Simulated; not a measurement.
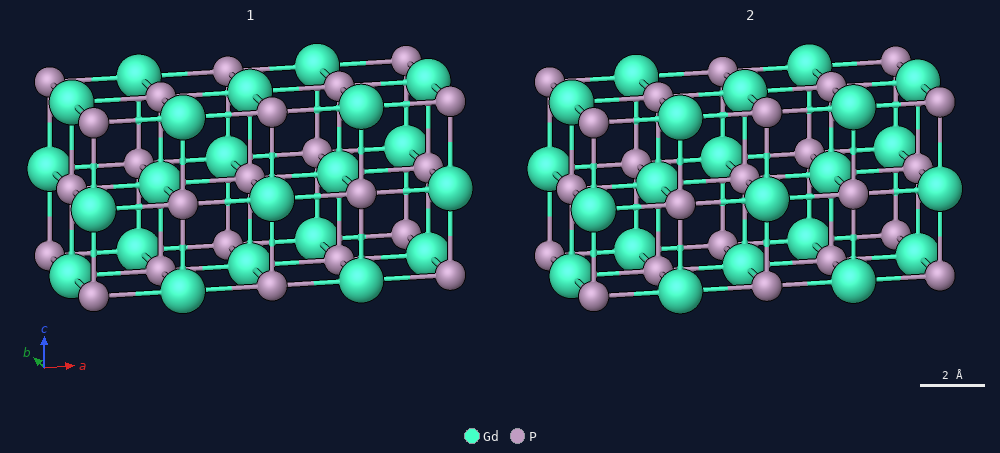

Two geometries of solid GdP (built on the rocksalt type): one is the relaxed structure, the other was perturbed away from it. Style: ball-and-stick. Shown: the conventional cell (4 times the calculation's cell), repeated 2 × 1 × 1 with one cell outlined, slightly off an axis. Lengths and directions refer to the drawn axes.

The calculation used an electronic-structure code, DFT PBEsol, scalar-relativistic, plane waves, PAW. (plane-wave cutoff 420 eV; k-point mesh 10 × 10 × 10; occupations gaussian; smearing width 0.05 eV; collinear spin)

> Which one is perturbed?

Structure 1 is the perturbed one. The cell is strained by +3.0 % along a and none across it (volume +3.0 %), the atoms keeping their fractional coordinates. No relaxation follows. The energy rises by 12.1 meV per atom. Pressure: 0.0 GPa before, −2.3 GPa after. The principal stresses (compression positive) are −5.4 GPa along a and −0.7 GPa across it. All forces vanish by symmetry. The absolute magnetisation per cell goes from 7.14 to 7.13 μB (net moment 6.98 and 6.98 μB). It is metallic before and after. Some distances before and after: Gd–P 2.827 → 2.827 to 2.912 Å. The space group (tolerance 0.01 Å) goes from Fm-3m (No. 225) to I4/mmm (No. 139).

Wall time of the runs with 2 atoms in the input: PBEsol single point, 9 s; PBEsol elastic-constant run, 25 s. They ran on 4 threads (processor not recorded). The times give a sense of scale, and aren't a controlled comparison. The program was a development build.
